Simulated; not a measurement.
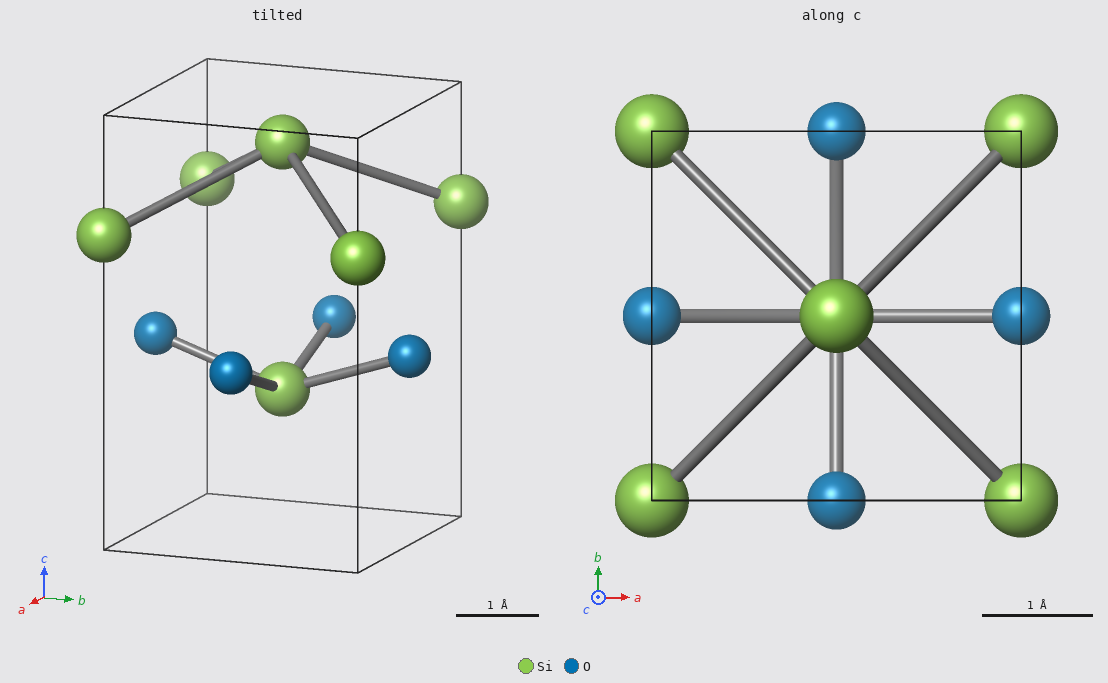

The image is a ball-and-stick drawing of a crystal, viewed slightly off an axis and along the c axis. The box is the conventional unit cell; atoms on or close to its faces, edges and corners are drawn wherever they repeat. Cell: a = 3.37 Å, b = 3.37 Å, c = 5.48 Å, α = 90.00°, β = 90.00°, γ = 90.00°.

The cell started as a random cell made by a generator, so it need not be a real form of the compound. Earlier steps of the study, as a rule a relaxation of our own, may have changed the cell and positions, so they can lie some per cent off the listed ones. It was run through an electronic-structure code as a DFT input.

What is this?

Answer. The material is Si3O2. The symmetry is that of P4mm (No. 99), on a primitive tetragonal lattice. Counting shared atoms by their share gives 3 Si, 2 O, or 5 atoms. Within bonding distance, the neighbour counts come to Si 4 to 5 (mean 4.7) and O 2.

Theory: DFT PBE, scalar-relativistic, plane waves, PAW. Numerical settings: a kinetic-energy cutoff of 420 eV, k-point mesh 12×12×8, Gaussian smearing of 0.1 eV, no spin polarisation.

Predict the gap.

Answer. No gap: in this calculation bands cross the Fermi level.

What are the atomic charges by Bader's partition?

Answer. Si -0.03 to +2.39 e; O -1.57 e.

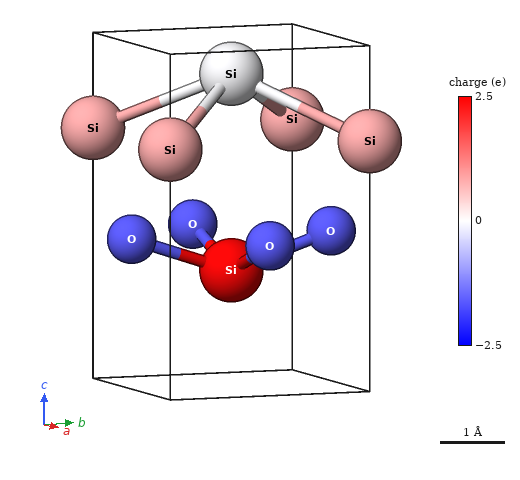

The atoms coloured by those charges. The run's cell of 5 atoms is drawn.

Does this geometry sit at a stationary point of the energy?

Answer. Yes. All forces vanish to within 0.01 eV/Å. The pressure is 0.0 GPa, close to zero.

The PBE single point behind this (5 atoms in its input) needed 3.3 min of wall time on one thread of Intel Xeon at 2.5 GHz (Skylake/Cascade Lake), with a peak memory of 0.49 GiB. Command: `dft run input.yaml --threads 1 --pin off --max-ram 2560MiB --backend cpu --events-out ev --progress --plain --runs-dir out`. The host was shared, so the time is rough. The program was a development build.
